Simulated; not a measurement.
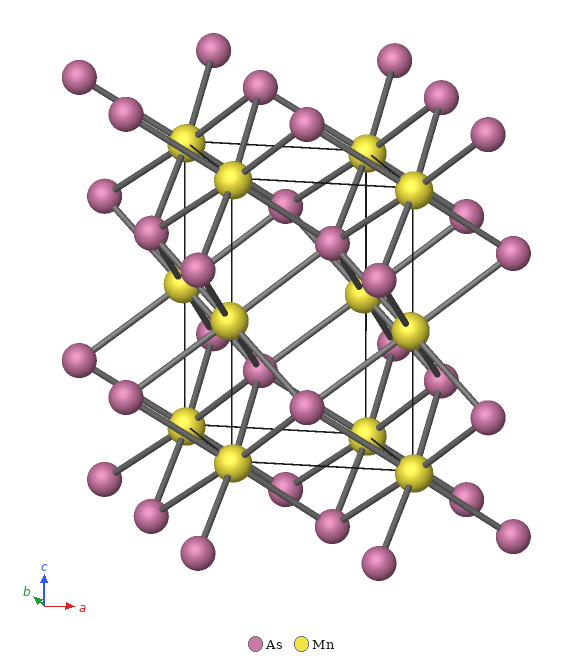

This ball-and-stick model is shown slightly off an axis. The unit cell is outlined; an atom on or near a face, edge or corner is repeated at each equivalent position. A few atoms beyond the faces are included. Cell: a = 3.76 Å, b = 3.77 Å, c = 5.78 Å, α = 90.03°, β = 89.99°, γ = 119.81°.

The structure is a known structure type with the cell strained and the atoms shaken on purpose; no relaxation was done. It went into a calculation with the program.

> State composition, symmetry and coordination.

The solid is MnAs. The structure is triclinic, space group P1. It is a distorted form of a primitive hexagonal structure, space group P6_3/mmc (No. 194) within 0.45 Å: nickel arsenide (NiAs) type. The cell comprises 2 formula units: 2 Mn, 2 As. Each As atom has six Mn in a distorted trigonal prismatic arrangement at about 2.5 to 2.7 Å around it. Mn is surrounded by six As in a distorted octahedral arrangement at about 2.5 to 2.7 Å. Some metal-metal contacts may not be counted. The bonds build a three-dimensional framework.

Computational set-up: unnamed code, DFT, PAW plane waves, r2SCAN, spin-orbit, plane waves up to 500 eV, k-points about 0.36 Å⁻¹ apart, Fermi-Dirac smearing of 0.061 eV, spinor wavefunctions.

> Which atoms carry magnetic moments in this run, and how do they order?

The state reached is ferromagnetic. Sizes: Mn 3.6 μB; net moment 7.5 μB in the run's cell of 4 atoms.

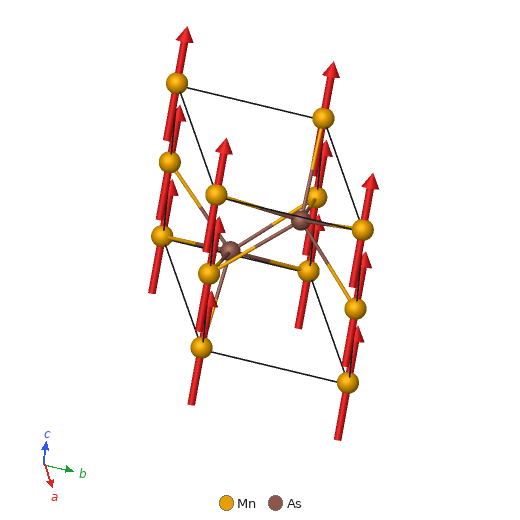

Site moments above 0.25 μB as arrows, small induced ones on non-metal atoms left out (red along the largest or up, blue against, purple across). The run's cell of 4 atoms is drawn in a reduced setting, so axes and origin can differ from the first picture.

> Predict the gap.

No gap: in this calculation bands cross the Fermi level.

> What are the atomic charges by Bader's partition?

Mn +0.90 e; As -0.90 e.

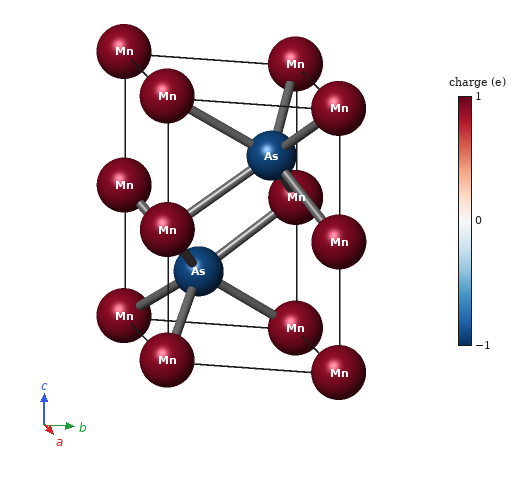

The atoms coloured by those charges. The run's cell of 4 atoms is drawn in a reduced setting, so axes and origin can differ from the first picture.

> Is this the optimised geometry for these settings?

No. The largest force is 0.66 eV/Å. The pressure is -0.7 GPa, so the cell would contract. The stress isn't hydrostatic: its largest component is 1.3 GPa in size.

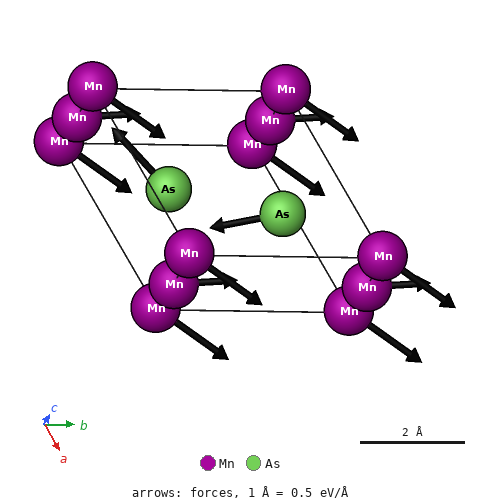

The forces as arrows. The run's cell of 4 atoms is drawn in a reduced setting, so axes and origin can differ from the first picture.

Run time: the run behind this (4 atoms in its input) needed 1.8 min of wall time on 2 threads (processor not recorded). The command was `dft run input.yaml --threads 2 --pin off --max-ram 5120MiB --backend cpu --events-out ev --progress --plain --runs-dir out`. The program was a development build.
